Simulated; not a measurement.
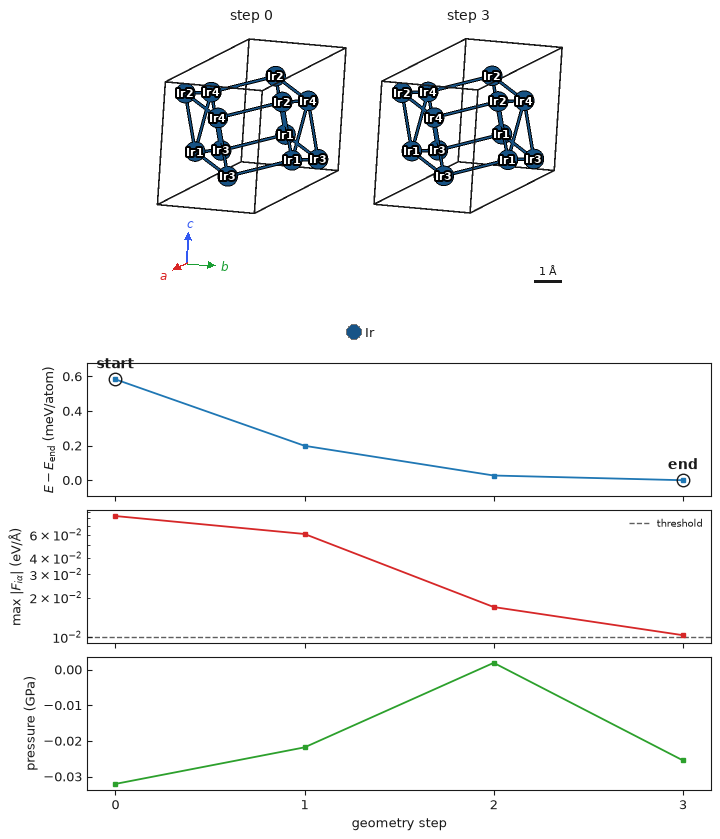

First and last geometry of a relaxation of a crystal of Ir (a generated structure, set up in C2/m), with the history of the run. Style: ball-and-stick. Shown: the conventional cell (2 times the calculation's cell), slightly off an axis. Lengths and directions refer to the drawn axes.

Theory: DFT PBE, scalar-relativistic, plane waves, PAW.

Input file:
```yaml
crystal:
  lattice:
    - [4.0434332673, -1.971250204, 0.0]
    - [4.0434332673, 1.971250204, 0.0]
    - [-0.7629693255, 0.0, 4.5571405168]
  atoms:
    - { symbol: Ir, position: [0.576155717, 0.576155717, 0.284616258] }
    - { symbol: Ir, position: [0.7435865739, 0.7435865739, 0.8183975322] }
    - { symbol: Ir, position: [0.2564134261, 0.2564134261, 0.1816024678] }
    - { symbol: Ir, position: [0.423844283, 0.423844283, 0.715383742] }
basis:
  ecutwfc: 420
kpoints:
  mp_grid: { grid: [14, 14, 10] }
hamiltonian:
  xc: pbe
scf:
  occupations: { method: gaussian, width: 0.1 }
output:
  forces: true
  stress: true
  eigenvalues: true
relax:
  adjacent_minimum: "off"
  f_tol: 0.01
  max_steps: 80
  cell: { stress_tol: 0.05 }
```

Command:
```bash
dft run input.yaml --threads 1 --pin off --max-ram 2560MiB --backend cpu --events-out ev --progress --plain --runs-dir out
```

**Read the history and describe the run.**

The run was cut off at its time limit before it had confirmed the relaxation, so the last structure need not be the relaxed one. The largest moves relative to the cell, 0.015 Å, are those of Ir2 and Ir3. Ir2 goes along [−3 0 −2]. The drawn cell changes at constant volume: a 8.087 → 8.128 Å (+0.5 %), b 3.942 → 3.909 Å (−0.9 %), c 4.621 → 4.631 Å (+0.2 %), β 99.5° → 99.2°. Among the contacts that change: Ir1–Ir4 2.714 → 2.744 Å, Ir1–Ir3 2.551 → 2.558 Å, Ir1–Ir2 2.610 → 2.605 Å, Ir2–Ir3 2.580 → 2.575 Å. The space group stays C2/m (No. 12). After 3 geometry steps the energy has fallen by 0.6 meV per atom. Largest force component: 0.083 eV/Å at the start, 0.01 eV/Å at the end. The pressure goes from −0.03 to −0.03 GPa.

```json
{"step": "0", "E − E(0), meV/atom": "0.00", "largest force component, eV/Å": "0.0833", "pressure, GPa": "-0.03", "volume, Å³/atom": "18.162"}
{"step": "1", "E − E(0), meV/atom": "-0.38", "largest force component, eV/Å": "0.0609", "pressure, GPa": "-0.02", "volume, Å³/atom": "18.153"}
{"step": "2", "E − E(0), meV/atom": "-0.56", "largest force component, eV/Å": "0.0169", "pressure, GPa": "0.00", "volume, Å³/atom": "18.152"}
{"step": "3", "E − E(0), meV/atom": "-0.58", "largest force component, eV/Å": "0.0103", "pressure, GPa": "-0.03", "volume, Å³/atom": "18.155"}
```

Timing: the PBE cell relaxation behind this (4 atoms in its input) was stopped at its time limit after 4.7 min of wall time on one thread of Arm Neoverse V1, with a peak memory of 1.2 GiB. The host was shared, and the program was a development build.
